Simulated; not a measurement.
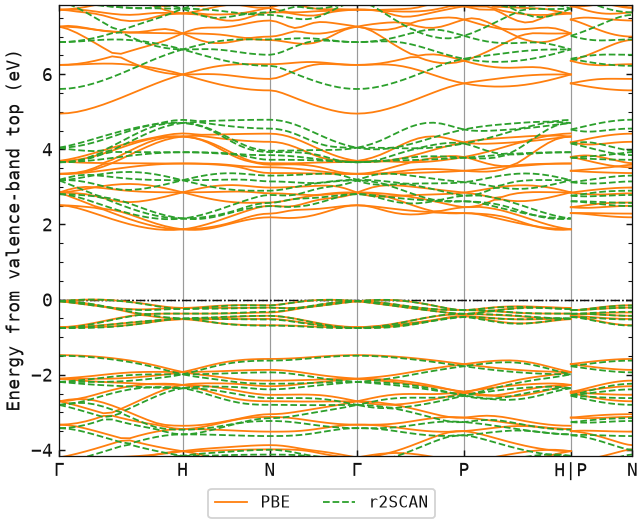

Band structures of As2Se3, space group I2_13, 10 atoms in the cell, by two methods on the same cell. Each is counted from its own valence-band top.

How do the methods compare?

Answer. PBE gives a gap of 1.85 eV along the path and r2SCAN gives a gap of 2.14 eV along the path. Over the top 3 filled bands the two differ by 0.01 eV on average.

Settings. PBE: DFT PBE, scalar-relativistic, plane waves, PAW, no spin polarisation, 4×4×4 k mesh, 420 eV cutoff. r2SCAN: DFT r2SCAN, scalar-relativistic, plane waves, PAW, no spin polarisation, 4×4×4 k mesh, 500 eV cutoff.

The structure is an invented one, so it need not be a known or stable phase.

Time and hardware: of two timed runs behind this (inputs of 10 atoms), the shorter took 2.8 min of wall time and the longer 4.2 min, on 4 threads of Arm Neoverse V1. The hosts were shared, and the program was a development build.
